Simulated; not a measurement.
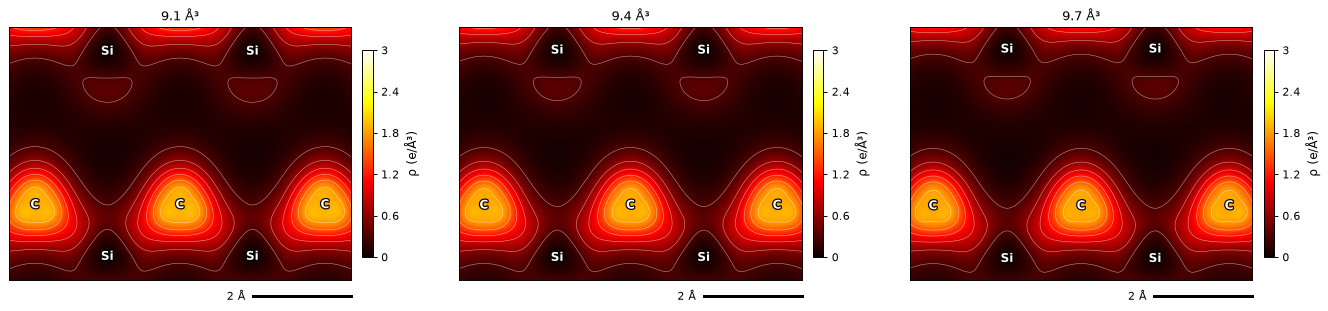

SiC. The valence electron density of cells scaled evenly to different volumes (given per atom above each panel), on the (11̄0) plane of each (indices in the axes of the cell below), at one length scale and on one colour scale.

Started from the zincblende prototype, which need not be the ambient phase.

Level of theory: DFT, PBE, plane waves, PAW.

In a PAW calculation such maps are meaningful between the atoms, not at the nuclei.

The largest cell:

```
Si C
1.0
     0.00000    2.22161    2.22161
     2.22161    0.00000    2.22161
     2.22161    2.22161    0.00000
Si C
1 1
Direct
  0.00000 0.00000 0.00000
  0.25000 0.25000 0.25000
```

| volume (Å³/atom) | Si–C contact in the plane (Å) | ρ at its midpoint (e/Å³) | pressure (GPa) | gap on the mesh (eV) | 
| --- | --- | --- | --- | --- |
| 9.14 | 1.811 | 0.987 | 38.6 | 1.24 | 
| 9.43 | 1.830 | 0.961 | 28.2 | 1.27 | 
| 9.72 | 1.849 | 0.936 | 19.0 | 1.30 | 
| 10.03 | 1.867 | ? | ? | ? | 
| 10.96 | 1.924 | 0.839 | −8.4 | 1.41 | 

**What values belong in the row with question marks?**

Over the known rows ln ρ falls by 1.44 per Å of Si–C distance (a least-squares line), which gives 0.911 e/Å³ at 1.867 Å; the calculation gives 0.911 e/Å³. For the pressure, a straight line in volume between the neighbouring rows gives 12.2 GPa; the calculation gives 10.8, lower because pressure rises ever faster on compression. For the gap on the mesh, a straight line in volume between the neighbouring rows gives 1.33 eV; the calculation gives 1.33.

Run times: 5 timed runs behind this (PBE single point; inputs of 2 atoms) took 0.66 to 0.8 s of wall time each (median 0.71 s), on 2 threads of AMD EPYC 7R13 (Zen 3). Launch command: `dft run input.yaml --threads 2 --pin off --max-ram 20275MiB --backend cpu --events-out ev --progress --plain --runs-dir out`. The hosts were shared, and the program was a development build.
